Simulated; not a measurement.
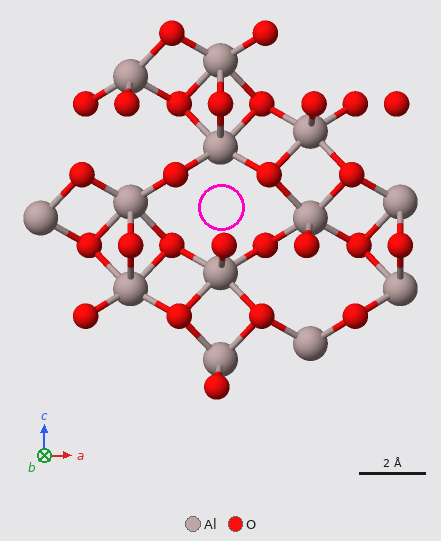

Perfect Al2O3. A ball-and-stick model of the atoms within 6.0 Å of one point, in a slice 3.4 Å thick across the line of sight, seen along the b axis.

Level of theory: DFT, PBEsol, PAW, plane waves. Set-up: plane-wave cutoff 420 eV; k-point mesh 1 × 1 × 1; mesh shifted by (0.25, 0.25, 0.25); no spin polarisation. Fermi-Dirac smearing of 0.01 eV. The axes drawn are those of the host's conventional cell.

An extra oxygen atom is put between the host's atoms (an interstitial) at the ringed place, in charge state 0. The supercell has 120 sites, and the atoms are relaxed at the host's cell.

### How do the neighbours respond?

The O atom starts at a place that has, in the undisturbed host, about 6 O at 1.85 to 2.13 Å, 2 Al at 1.86 to 2.02 Å around it and ends with 1 O at 1.43 Å. Of the host's atoms, an oxygen atom moves furthest from its site, by 0.55 Å. The O atom itself moves about 1.10 Å from where it was put, the exact value depending on how a shift of the host is counted.

The relaxed defect, seen from the same direction:

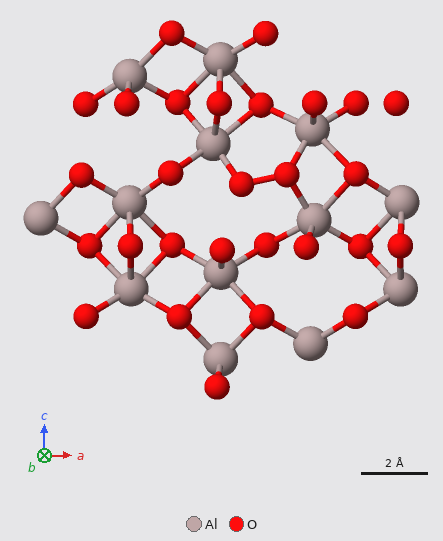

Timing: the PBEsol relaxation behind this (121 atoms in its input) took 22 s (wall time) on one NVIDIA GB300 GPU, with 8 threads of Arm Neoverse V2. The command was `dft run in.yaml --threads 8 --pin off --max-ram 118750MiB --runs-dir r --events-out ev --progress --plain --backend cuda --devices 0,`. The machine was shared, so the time is rough. The program was a development build.
